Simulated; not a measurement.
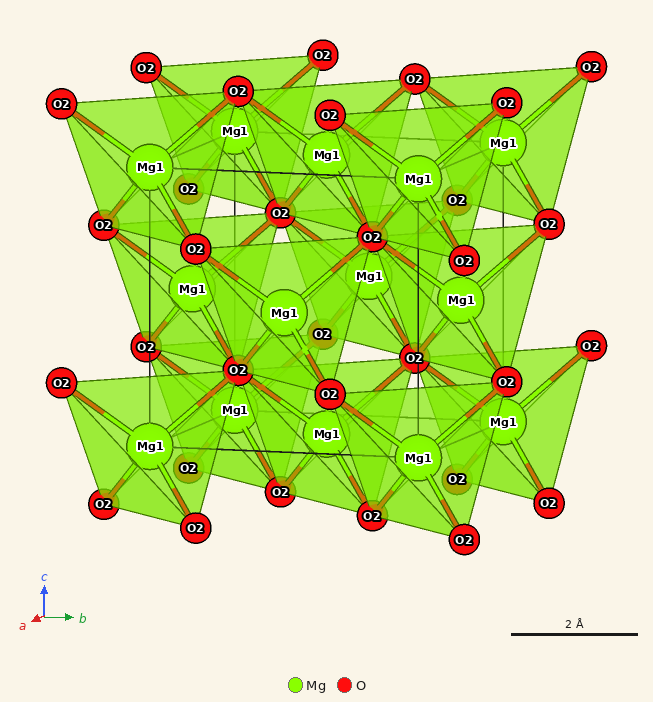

**Figure 1.** The input geometry of the first run (polyhedral view of the cell 4 times as large as that of the calculation, set on its symmetry axes, seen slightly off an axis; polyhedra are completed across the faces of the cell; atoms are numbered from 1 in the order of the input). An atom can appear more than once, as a periodic image.

**Two runs on MgO**

System: MgO (F-43m, 2 atoms in the cell).
Method of the first run: DFT, PBEsol, all-electron LAPW, scalar-relativistic, no spin polarisation.

Its volume is 0.94 times that of the source entry. Text and figures count atoms from 1; the logs count them from 0 in places.

## Input, the first run
```yaml
crystal:
  lattice:
    - [0.0, 2.2406844766, 2.2406844766]
    - [2.2406844766, 0.0, 2.2406844766]
    - [2.2406844766, 2.2406844766, 0.0]
  atoms:
    - { symbol: Mg, position: [0.0, 0.0, 0.0] }
    - { symbol: O, position: [0.25, 0.25, 0.25] }
kpoints:
  mp_grid: { grid: [16, 16, 16] }
scf:
  occupations: { method: fermi_dirac, width: 0.05 }
hamiltonian:
  xc: pbesol
  pseudopotentials: { kind: all_electron, lapw: { basis_error: 0.001 } }
output:
  forces: true
  stress: true
  eigenvalues: true
  populations: true
```

Command:
```bash
dft run input.yaml --threads 1 --pin off --max-ram 2048MiB --backend cpu --events-out ev --progress --plain --runs-dir out
```

Hardware: 1 thread of Arm Neoverse V1, 112 GiB of memory available, shared host.

## Output, shortened to warnings, some set-up lines, iterations and results (the first run)
```
Basis set: ecut = 375.64037832920957 eV, 339 PW (Γ), exchange–correlation at level 2
Symmetry: 24 space group operations
k-points: 145 of 4096 (time reversal used)
Initial density: superposition of atomic densities (chi_scale 0.1, normalization cell, long waves kept (reshape's long-wave potential 0.00 eV rms))
[...]
SCF iter   1: F=—  HF=-7486.155100 eV  |F-HF|=—  |Δ(HF+E_count)|=         —  Δρ=1.19e-1  dr2=3.93e0  ethr=2.18e-2  ⟨swp⟩=2.0  Hψ=12029  notcnv=0
SCF iter   2: F=—  HF=-7484.582268 eV  |F-HF|=—  |Δ(HF+E_count)|=    1.57e0  Δρ=3.88e-2  dr2=2.30e-1  ethr=1.28e-3  ⟨swp⟩=2.0  Hψ=10130  notcnv=0
SCF iter   3: F=—  HF=-7484.089452 eV  |F-HF|=—  |Δ(HF+E_count)|=   4.93e-1  Δρ=1.70e-2  dr2=8.38e-2  ethr=1.28e-3  ⟨swp⟩=3.0  Hψ=6342  notcnv=0
SCF iter   4: F=—  HF=-7484.079094 eV  |F-HF|=—  |Δ(HF+E_count)|=         —  Δρ=2.44e-3  dr2=1.54e-3  ethr=4.65e-4  ⟨swp⟩=2.0  Hψ=5648  notcnv=0
SCF iter   5: F=—  HF=-7484.078429 eV  |F-HF|=—  |Δ(HF+E_count)|=   6.65e-4  Δρ=7.27e-4  dr2=1.23e-4  ethr=8.58e-6  ⟨swp⟩=2.0  Hψ=5075  notcnv=0
SCF iter   6: F=—  HF=-7484.078376 eV  |F-HF|=—  |Δ(HF+E_count)|=   5.33e-5  Δρ=6.92e-5  dr2=8.03e-7  ethr=6.81e-7  ⟨swp⟩=2.0  Hψ=5075  notcnv=0
SCF iter   7: F=-7484.078376 eV  HF=-7484.078376 eV  |F-HF|=7.50e-9  |Δ(HF+E_count)|=   3.74e-7  Δρ=6.66e-6  dr2=7.49e-9  ethr=4.46e-9  ⟨swp⟩=3.0  Hψ=5470  notcnv=0
SCF 1 converged in 7 iterations: F = -7484.078376 eV  dr2 = 7.49e-9
SCF converged after 7 iterations
Free energy (F): -7484.078376 eV
Harris-Foulkes:  -7484.078376 eV  (|F-HF|=7.50e-9)
Internal energy: -7484.078376 eV  (E = F + TS)
E sigma→0 (E₀):  -7484.078376 eV
Fermi energy:    6.878529 eV
--- Per-component energies (eV) ---
  E_band       = -1321.013896
  E_kinetic    = 7488.947619
  E_xc         = -664.680582
  E_electrostatic = -14308.345412  (all electrons and nuclei)
  E_smearing   = -0.000000  (= −TS)
  E_closure    = 0.000000  (closes the sum)
  E_atoms      = -7471.950774  (free atoms, spherical and without spin; not in F)
  Σ components = -7484.078376   (vs F -7484.078376, Δ=0.00e0)
  Basis errors (estimates in eV, not in F): energy 4.8e-4 per atom: plane waves 4.4e-4 (2.7e-4 summed), levels above the bands 3.3e-131, relativity 4.4e-8, radial functions 3.8e-5, core shells 6.0e-11; eigenvalues (radial functions only) 6.7e-5; not estimated: angular momenta, meshes, grids; target …
--- Forces (eV/Å), atoms counted from 1 ---
  atom   1  Mg     0.00000000    -0.00000000     0.00000000
  atom   2  O     -0.00000000     0.00000000     0.00000000
  max |Σ_I F_I| component: 5.55e-17 eV/Å
--- Stress (GPa, compression-positive) ---
        8.308634      -0.000000      -0.000000
       -0.000000       8.308634       0.000000
       -0.000000       0.000000       8.308634
  P = ⅓ Tr σ = 8.3086 GPa (83.086 kbar)
--- Löwdin populations: 2 sites ---
  site symbol       q [e]
     0     Mg     10.4783
     1      O      9.3697
  spilling = 0.007600 (of n_electrons = 20.000000)
```

The input of the second run differs as follows (lines with − go, lines with + come):
```diff
-  occupations: { method: fermi_dirac, width: 0.05 }
+  occupations: { method: tetrahedron }
+  dispersion: d4
```

What does this change do to the results?

The total energies belong to different models, so their difference says nothing on which is more stable or more accurate. The pressure goes from 8.31 to 6.97 GPa. The number of SCF iterations is the same.

## Output, shortened to warnings, some set-up lines, iterations and results (the second run)
```
Warning: output.forces, output.stress, relax.cell or npt_langevin: where a Kohn–Sham band that disperses or a degenerate level is filled in part under the method tetrahedron, the forces or the stress that this run publishes need not agree with its energy (scf.occupations.method in the input reference, under Limitations); prefer a smearing scheme for the forces or the stress
Basis set: ecut = 375.64037832920957 eV, 339 PW (Γ), exchange–correlation at level 2
Symmetry: 24 space group operations
k-points: 145 of 4096 (time reversal used)
Initial density: superposition of atomic densities (chi_scale 0.1, normalization cell, long waves kept (reshape's long-wave potential 0.00 eV rms))
[...]
SCF iter   1: F=—  HF=-7486.318676 eV  |F-HF|=—  |Δ(HF+E_count)|=         —  Δρ=1.19e-1  dr2=3.93e0  ethr=2.18e-2  ⟨swp⟩=2.0  Hψ=12029  notcnv=0
SCF iter   2: F=—  HF=-7484.745841 eV  |F-HF|=—  |Δ(HF+E_count)|=    1.57e0  Δρ=3.88e-2  dr2=2.30e-1  ethr=1.28e-3  ⟨swp⟩=2.0  Hψ=10200  notcnv=0
SCF iter   3: F=—  HF=-7484.253029 eV  |F-HF|=—  |Δ(HF+E_count)|=   4.93e-1  Δρ=1.70e-2  dr2=8.38e-2  ethr=1.28e-3  ⟨swp⟩=3.0  Hψ=6458  notcnv=0
SCF iter   4: F=—  HF=-7484.242671 eV  |F-HF|=—  |Δ(HF+E_count)|=         —  Δρ=2.44e-3  dr2=1.54e-3  ethr=4.65e-4  ⟨swp⟩=2.0  Hψ=5646  notcnv=0
SCF iter   5: F=—  HF=-7484.242006 eV  |F-HF|=—  |Δ(HF+E_count)|=   6.65e-4  Δρ=7.27e-4  dr2=1.22e-4  ethr=8.58e-6  ⟨swp⟩=2.0  Hψ=5657  notcnv=0
SCF iter   6: F=—  HF=-7484.241952 eV  |F-HF|=—  |Δ(HF+E_count)|=   5.33e-5  Δρ=6.91e-5  dr2=8.02e-7  ethr=6.80e-7  ⟨swp⟩=2.8  Hψ=5820  notcnv=0
SCF iter   7: F=-7484.241952 eV  HF=-7484.241952 eV  |F-HF|=7.26e-9  |Δ(HF+E_count)|=   3.51e-7  Δρ=6.59e-6  dr2=7.34e-9  ethr=4.45e-9  ⟨swp⟩=3.0  Hψ=6618  notcnv=0
SCF 1 converged in 7 iterations: F = -7484.241952 eV  dr2 = 7.34e-9
SCF converged after 7 iterations
Stability not checked: this state was not tested for a lower state beside it, because cold or Methfessel-Paxton smearing, or corrected tetrahedra, fill the levels in a way that the test cannot read (fill_not_monotonic; see scf.lower_state_search)
Free energy (F): -7484.241952 eV
Harris-Foulkes:  -7484.241952 eV  (|F-HF|=7.26e-9)
Internal energy: -7484.241952 eV  (E = F + TS)
E sigma→0 (E₀):  -7484.241952 eV
Fermi energy:    4.822168 eV
--- Per-component energies (eV) ---
  E_band       = -1321.013694
  E_kinetic    = 7488.954206
  E_xc         = -664.680737
  E_electrostatic = -14308.351844  (all electrons and nuclei)
  E_disp       = -0.163577  (pairwise vdW)
  E_smearing   = -0.000000  (= −TS)
  E_closure    = 0.000000  (closes the sum)
  E_atoms      = -7471.950774  (free atoms, spherical and without spin; not in F)
  Σ components = -7484.241952   (vs F -7484.241952, Δ=0.00e0)
  Basis errors (estimates in eV, not in F): energy 4.8e-4 per atom: plane waves 4.4e-4 (2.7e-4 summed), levels above the bands 0.0e0, relativity 4.4e-8, radial functions 3.8e-5, core shells 6.0e-11; eigenvalues (radial functions only) 6.7e-5; not estimated: angular momenta, meshes, grids; target …
--- Forces (eV/Å), atoms counted from 1 ---
  atom   1  Mg     0.00000000    -0.00000000     0.00000000
  atom   2  O     -0.00000000     0.00000000     0.00000000
  max |Σ_I F_I| component: 4.16e-17 eV/Å
--- Stress (GPa, compression-positive) ---
        6.965720       0.000000      -0.000000
        0.000000       6.965720       0.000000
       -0.000000       0.000000       6.965720
  P = ⅓ Tr σ = 6.9657 GPa (69.657 kbar)
--- Löwdin populations: 2 sites ---
  site symbol       q [e]
     0     Mg     10.4783
     1      O      9.3697
  spilling = 0.007600 (of n_electrons = 20.000000)
```

## The two runs side by side

```tsv
quantity	the first run	the second run
outcome	converged	converged
free energy per atom (eV)	−3742.0392	−3742.1210
gap on the mesh (eV)	3.85	3.85
pressure (GPa)	8.31	6.97
largest force (eV/Å)	0.000	0.000
SCF iterations	7	7
irreducible k-points	145	145
plane waves at Γ	339	339
wall time (shared host)	33 s	27 s
```

For the first run: The cell is under a pressure of 8.3 GPa at this level, so it is not at its volume of zero pressure. For the second run: The cell is under a pressure of 7.0 GPa at this level, so it is not at its volume of zero pressure.
